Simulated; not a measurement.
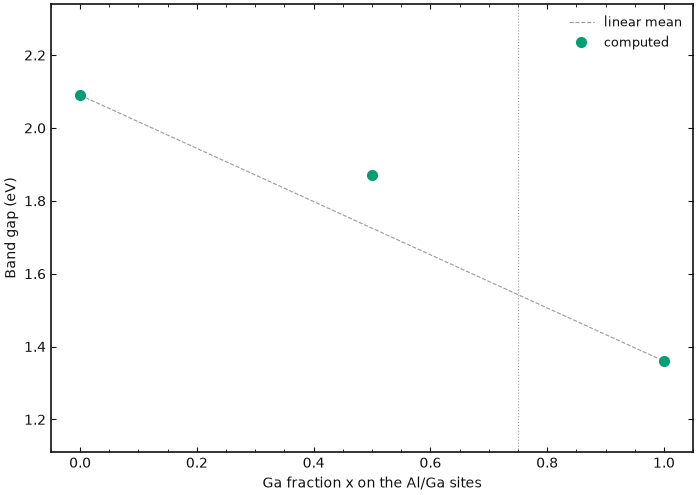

Band gap against composition for ordered alloys between AlAs (x = 0) and GaAs (x = 1) on the zincblende lattice, each cell relaxed with r2SCAN. Gaps are the smallest over the k points computed, and direct or indirect in the zone of each ordered cell. Level of theory: HSE06, built-in PAW set, no spin polarisation, no spin-orbit coupling.

| cell | x | atoms | space group | volume (Å³/atom) | gap (eV) | kind |
| --- | --- | --- | --- | --- | --- | --- |
| AlAs | 0.00 | 2 | F-43m | 22.88 | 2.09 | indirect |
| AlGaAs₂ | 0.50 | 4 | P-4m2 (CuAu order) | 22.83 | 1.87 | indirect |
| GaAs | 1.00 | 2 | F-43m | 22.74 | 1.36 | direct |

**Estimate the gap of AlGa₃As₄ (x = 0.75, 8 atoms, space group R3m).**

The linear mean of the end compounds is 1.54 eV; the mean bowing of the other cells, −0.5 eV, turns it into 1.65 eV. The run gives 1.57 eV (direct), on the mean within 0.03 eV.

The end compounds differ in kind (AlAs indirect, GaAs direct), so a band edge changes place along the series and b mixes that crossover with true bowing. The end compounds differ by 0.2 % in lattice parameter (cube root of the volume). Small ordered cells aren't random alloys; their gaps depend on the ordering. Spin-orbit coupling is left out, which matters for As. The PAW data sets were made with another functional. AlAs, AlGaAs₂ and GaAs: the k mesh is thin for exact exchange. AlGaAs₂ and AlGa₃As₄: the cell was built by a generator and needn't be a form met in nature. AlGa₃As₄: the k mesh is coarse, so the values aren't converged, least of all with exact exchange.

Timing: 4 timed runs behind this (HSE06 single point; inputs of 2 to 8 atoms) took 25 s to 2.1 min of wall time each, on 2 to 4 threads of various AMD EPYC and Arm Neoverse processors (where recorded), plus one NVIDIA H100 GPU for one of the runs. Some hosts were shared, and the program was a development build.
